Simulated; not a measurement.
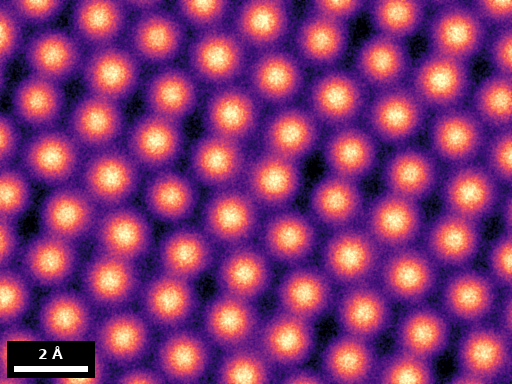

Dark-field STEM-like image of Mo (P6/mmm, No. 191) along [102]. Simulated incoherent Z contrast: every atom adds Z^1.7 spread by a probe of 0.88 Å full width; channelling and multiple scattering are left out. The probe carries 15 % of its weight in a tail 2.5 times as wide. The display is stretched by a gamma of 0.8; percentages refer to the linear signal. Shot noise and the speckle of an amorphous layer were added. Model: coordinates from a relaxation with the program, DFT r2SCAN, scalar-relativistic, plane waves, PAW; the starting structure was generated, so it need not be a known form of this composition.

> Describe what the image shows.

The columns repeat on a rectangular net of 1.72 × 4.03 Å (plane group p2mm). All columns are alike (Mo). The shortest distance between visible columns is 1.34 Å in projection. Along the beam the structure repeats every 6.90 Å (by the cell; the image doesn't show it).

Cost: the r2SCAN cell relaxation behind this (3 atoms in its input) took 57 s of wall time on one thread (processor not recorded). The program was a development build.
